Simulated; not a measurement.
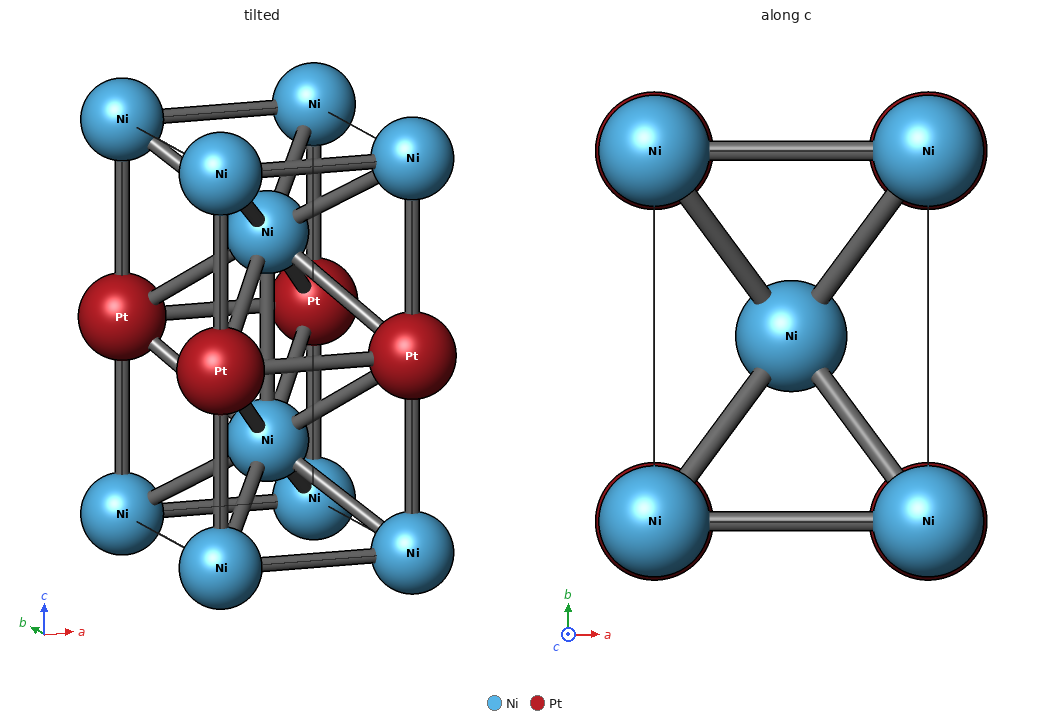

We look at a ball-and-stick model of the crystal slightly off an axis and along the c axis. The outline marks the conventional unit cell. Cell: a = 2.64 Å, b = 3.57 Å, c = 5.19 Å, α = 90.00°, β = 90.00°, γ = 90.00°.

Its origin is a structure type filled with these elements by a generator (whether the compound takes this form wasn't checked). Earlier steps of the study, as a rule a relaxation of our own, may have changed the cell and positions, so they can lie some per cent off the listed ones. It was the input of a calculation with the program.

### What can be read from this drawing?

Formula: Ni3Pt. The structure has Pmmm (No. 47) symmetry and a primitive orthorhombic lattice. Atoms per cell: 4 (3 Ni, 1 Pt). Counting contacts within bonding distance, the coordination numbers are Ni 12 and Pt 12.

Run with an electronic-structure code, DFT PBE, scalar-relativistic, plane waves, PAW and these settings: wavefunction cutoff 420 eV, an 18×14×10 sampling of the Brillouin zone, Gaussian smearing of 0.1 eV, collinear spins.

### Which atoms carry magnetic moments in this run, and how do they order?

The state reached is ferromagnetic. Sizes: Ni 0.7 μB and Pt 0.3 μB; net moment 2.4 μB in the run's cell of 4 atoms.

### Is it a metal or an insulator at this level of theory?

No gap: in this calculation bands cross the Fermi level.

### Give the Bader charge of each element.

Ni +0.10 to +0.19 e; Pt -0.48 e.

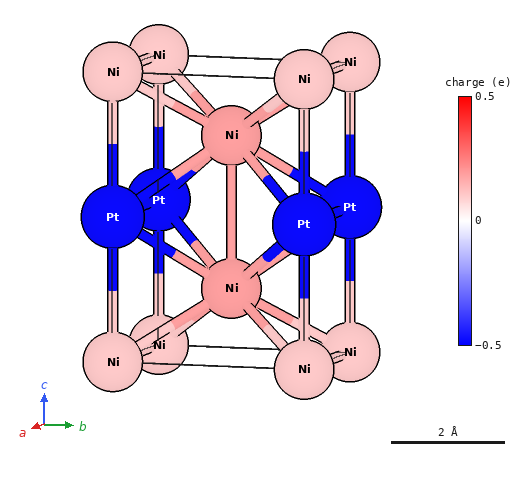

The atoms coloured by those charges. The run's cell of 4 atoms is drawn.

### Is this an equilibrium geometry for the method given?

Yes. All forces vanish to within 0.01 eV/Å. The pressure is 0.0 GPa, close to zero.

Timing: the run behind this (4 atoms in its input, 2 SCF iterations) took 2.8 min (wall time) on 4 threads of Intel Xeon at 2.5 GHz (Skylake/Cascade Lake), with a peak memory of 1.6 GiB. The command was `dft run input.yaml --threads 4 --pin off --max-ram 8192MiB --backend cpu --events-out ev --progress --plain --runs-dir out`. The host was shared with other jobs. The program was a development build.
